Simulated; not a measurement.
Structure (in its standard cell), the geometry relaxed with DFT, RPBE, plane waves (420 eV) with PAW, scalar-relativistic; the starting structure was generated, so it need not be a known form of this composition:

```
Ti
1.0
     4.62874    0.00000    0.00000
    -2.31437    4.00861    0.00000
     0.00000    0.00000    2.85676
Ti
3
Cartesian
  0.0000 0.0000 0.0000
  0.0000 2.6724 1.4284
  2.3144 1.3362 1.4284
```

**What does the kinematic electron diffraction pattern along [001] look like at 100 kV (B = 0.5 Å²)?**

The spots form a hexagonal net with both shortest vectors at d = 2.31 Å, 60.0° apart. They are 2 -1 0 and 1 1 0. The pattern has symmetry 6mm. Reflections such as 0 1 0, 1 -1 0, 1 0 0 are allowed by the space group alone, but for these atoms absent or too weak to see.

Strongest reflections with d > 0.80 Å, one of each family (|F|² from tabulated Gaussian fits of the electron scattering factors, times a small damping for the curvature of the Ewald sphere):

```tsv
hkl	d (Å)	I (strongest = 100)
2 -1 0	2.314	100
3 0 0	1.336	27
4 -2 0	1.157	18
5 -1 0	0.875	7
```

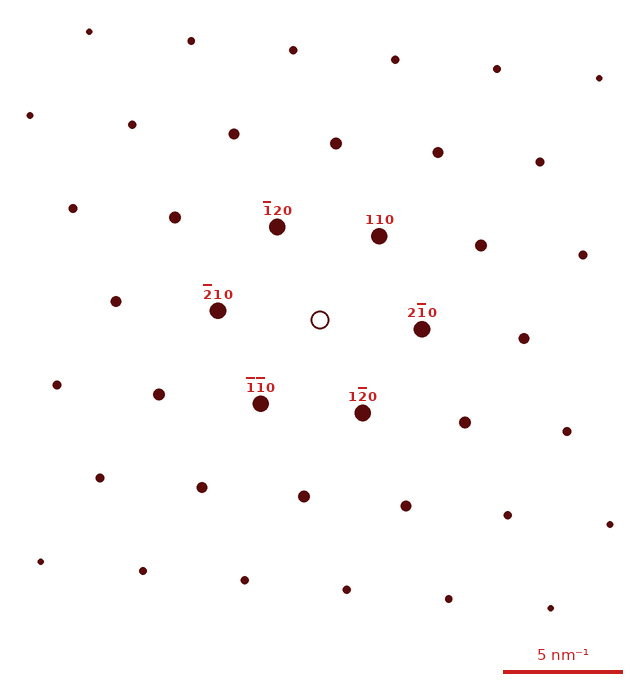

Calculated pattern, seen from the source side with [001] pointing towards the source.

Timing: the RPBE relaxation behind this (3 atoms in its input) took 6.9 s on 2 threads of Arm Neoverse V2. The host was shared, so the time is rough. The program was a development build.
